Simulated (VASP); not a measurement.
System: zincblende GaP, space group F-43m (No. 216), 2 atoms in the primitive cell, relaxed with r2SCAN; cubic a = 5.451 Å. Starting point: PBE, VASP PAW GW set, no spin polarisation, no spin-orbit coupling, 4×4×4 k mesh, 400 eV cutoff, Gaussian smearing of 0.01 eV (VASP 6.6.1). Many-body step: G0W0 with empty bands 120, screening cutoff 120 eV and frequency points 64.

In PBE the smallest gap over these k points is 1.63 eV, with direct gaps of 1.81 eV at Γ, 2.78 eV at L and 4.32 eV at X.

### What does G0W0 give?

Over the k points that were corrected, the smallest gap goes from 1.63 eV in PBE (Γ to X) to 2.09 eV in G0W0 (Γ to X), a change of +0.46 eV (+29 %). Counted from the valence top, the lowest empty level moves by +0.91 eV at Γ, +0.77 eV at L and +0.46 eV at X; over the 8 points that were corrected the shifts run from +0.46 to +0.91 eV: a spread of 0.45 eV on a mean of 0.69 eV, so one scissor shift doesn't describe this level. The top filled level also moves against the valence top, by −0.12 eV at W. The quasiparticle weight (renormalisation factor) lies between 0.73 and 0.79 for the top filled and first empty levels.

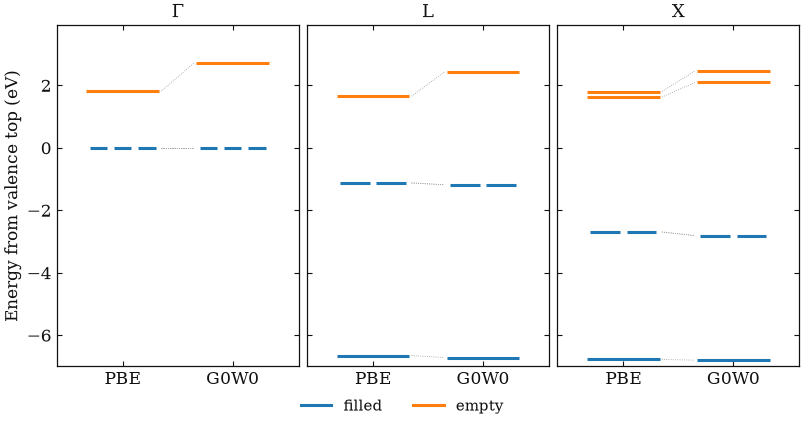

Levels at Γ, L and X in PBE and in G0W0, each set counted from its own valence top.

| k point | PBE direct gap (eV) | G0W0 direct gap (eV) |
| --- | --- | --- |
| Γ | 1.81 | 2.72 |
| L | 2.78 | 3.61 |
| X | 4.32 | 4.90 |

The k mesh is coarse (spacing up to 0.50 Å⁻¹), so the values aren't converged. The filled d shell of Ga makes such GW gaps lie low. Measured GaP has its conduction bottom near X; the order of its valleys hangs on the functional and the volume. Bands, cutoffs and mesh are finite, so these values aren't at the basis limit.
